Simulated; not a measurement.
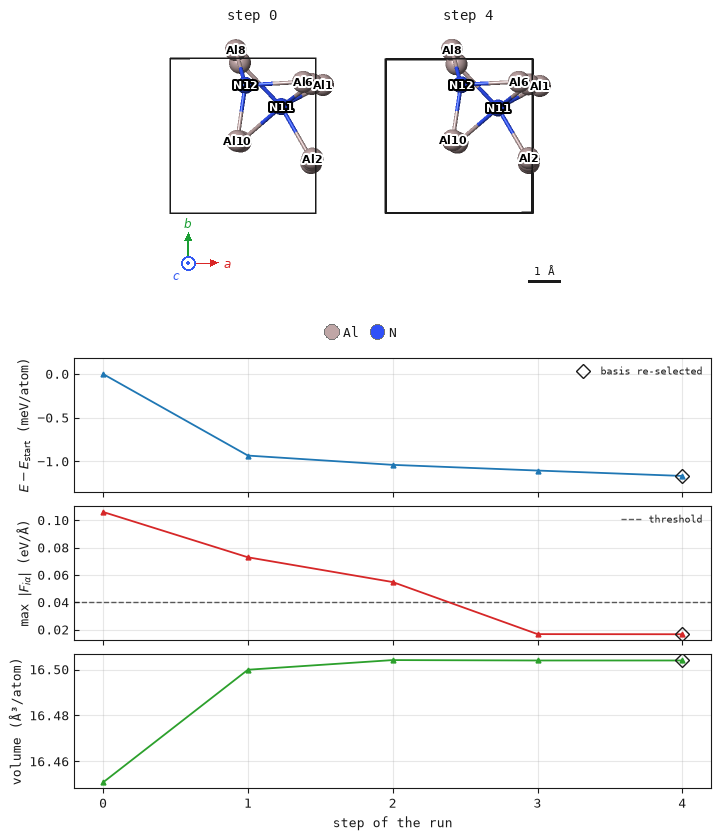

First and last geometry of a relaxation of solid Al5N (a generated structure, set up in P1) (coarse preliminary run), with the history of the run. The picture is a ball-and-stick view of the cell of the calculation, seen along the c axis.

Theory: DFT PBE, scalar-relativistic, plane waves, PAW. Set-up: plane-wave cutoff 420 eV; k-point mesh 4 × 4 × 2; occupations gaussian; smearing width 0.1 eV; no spin polarisation; cell and atoms relaxed; force threshold 0.04 eV/Å; at most 70 steps.

> Read the history and describe the run.

It converged. The atom that moves furthest relative to the cell is an Al atom (0.037 Å roughly along +b). Largest moves by element: Al 0.037 Å, N 0.031 Å. The drawn cell changes as follows: a 4.690 → 4.727 Å (+0.8 %), b 4.994 → 4.959 Å (−0.7 %), c 8.437 → 8.459 Å (+0.3 %), α 87.6° → 87.3°, β 88.8° → 89.3°, γ 89.9° → 89.7°; the volume changes by +0.3 %. Near-neighbour distances that change, for instance: Al–N 2.017 → 2.002 Å, Al–N 2.017 → 2.027 Å, Al–N 2.073 → 2.082 Å, Al–N 1.957 → 1.962 Å. The space group stays P1 (No. 1). Over 3 accepted moves (4 points after the start) the energy falls by 1.2 meV per atom. Largest force component: 0.11 eV/Å at the start, 0.017 eV/Å at the end. Pressure: 0.28 GPa at the start and 0.00 GPa at the end. At 1 point the geometry stayed and the basis and grid were re-selected for the new cell (energy shift of 0.1 meV per atom at most each time).

Limits of the set-up: the k-point mesh may be coarse for a cell with partly filled bands.

Timing: the PBE cell relaxation behind this (12 atoms in its input) took 49 s of wall time on one thread of Intel Xeon at 2.7 GHz, with a peak memory of 0.44 GiB. The command was `dft run input.yaml --threads 1 --pin off --max-ram 2560MiB --backend cpu --events-out ev --progress --plain --runs-dir out`. The host was shared with other jobs. The program was a development build.
